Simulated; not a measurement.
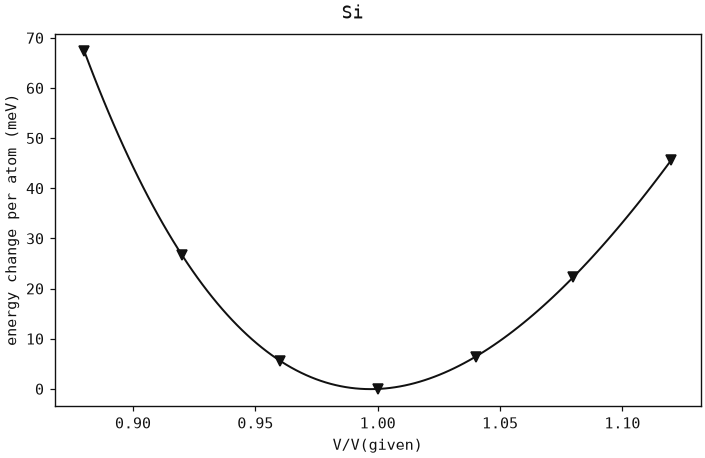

The figure shows the energy change per atom against V/V(given) for Si, space group P6_3/mmc (No. 194).

The given structure:
```yaml
crystal:
  lattice:
    - [2.67537, 0.00000, 0.00000]
    - [-1.33768, 2.31693, 0.00000]
    - [0.00000, 0.00000, 8.88703]
  atoms:
    - { symbol: Si, position: [0.00000, 0.00000, 0.00000] }
    - { symbol: Si, position: [0.00000, 0.00000, 0.50000] }
    - { symbol: Si, position: [0.33333, 0.66667, 0.25000] }
    - { symbol: Si, position: [0.66667, 0.33333, 0.75000] }
```

Calculation: plane-wave DFT, scalar-relativistic PAW made under PBE with cores redone for the functional, no dispersion; the given relaxed cell is scaled uniformly, energy at zero smearing counts from the unscaled cell, pressure at the given Fermi-Dirac smearing is positive in compression. Level: r2SCAN, no spin polarisation.

- wave cutoff: 500 eV
- smearing width: 0.1 eV
- k mesh: 15×15×4

V(given) is 13.77 Å³/atom.

From this curve and the settings, what does the calculation give for the pressure at the same points?

The pressure falls from 15.28 GPa at V/V(given) 0.88 to −7.66 GPa at 1.12, and changes sign near 1.00.

```csv
V/V(given),pressure (GPa)
0.88,15.28
0.92,8.84
0.96,3.78
1.00,-0.18
1.04,-3.26
1.08,-5.71
1.12,-7.66
```

Cost: 7 timed runs behind this (r2SCAN equation of state; inputs of 4 atoms) needed 11 to 19 s of wall time each (median 13 s), on one thread of Intel Xeon Platinum 8259CL (Skylake/Cascade Lake). Launch command: `dft run input.yaml --threads 1 --pin off --max-ram 3584MiB --backend cpu --events-out ev --progress --plain --runs-dir out`. The hosts were shared, and the program was a development build.
